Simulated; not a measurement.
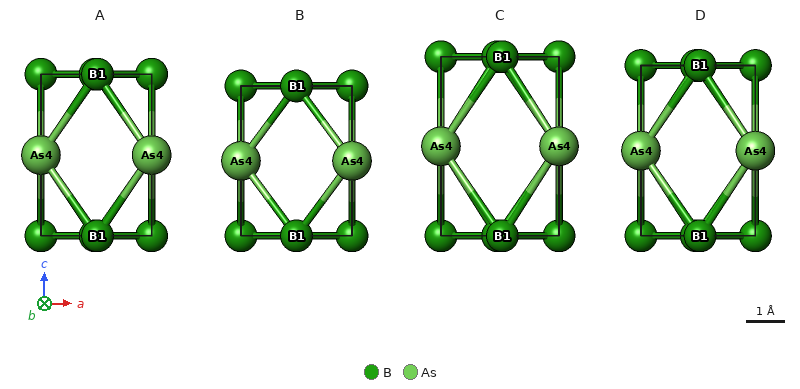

4 geometries from one relaxation of crystalline B₃As (a generated structure, set up in P-62m) (coarse preliminary run), in shuffled order. A ball-and-stick model of the cell of the calculation, seen along the b axis.

Level of theory: DFT PBE, scalar-relativistic, plane waves, PAW. Settings: plane-wave cutoff 420 eV; k-point mesh 6 × 6 × 4; occupations gaussian; smearing width 0.1 eV; no spin polarisation; cell and atoms relaxed; force threshold 0.04 eV/Å; at most 70 steps.

Question: Order the frames from highest to lowest energy.

Answer: C, D, A, B. They are steps 0, 1, 2, 7, at +307 meV per atom, +124 meV per atom, +24.7 meV per atom relative to the last. Over 5 accepted moves (7 points after the start) the energy falls by 307 meV per atom. The largest force component goes from 0.48 to 0.00093 eV/Å. The pressure goes from −22.77 to −0.16 GPa. The line search rejected the trial step at point 4 of the run, counted from 0. The SCF was repeated once at an unchanged geometry on a basis and grid sized afresh for the cell, which shifted the energy by 1.4 meV per atom at most. The largest moves relative to the cell, 0.068 Å, are those of B atoms. As stays in place. Cell: a = b 3.646 → 3.429 Å (−5.9 %), c 4.790 → 4.008 Å (−16.3 %). Volume −26.0 %. Near-neighbour distances that change, for instance: As–B 3.054 → 2.638 Å, As–B 2.966 → 2.637 Å, B–B 1.827 → 1.715 Å. Bond angles that change, for instance: B–B–B 127.9° → 120.0°, B–B–B 112.1° → 120.0°, B–B–B 172.1° → 180.0°. The space group (tolerance 0.01 Å) goes from P-62m (No. 189) to P6/mmm (No. 191). Cost: 34 s on 1 thread of Intel(R) Xeon(R) Processor @ 2.50GHz (Skylake/Cascade Lake), with other jobs on the host, peak memory 0.35 GiB.
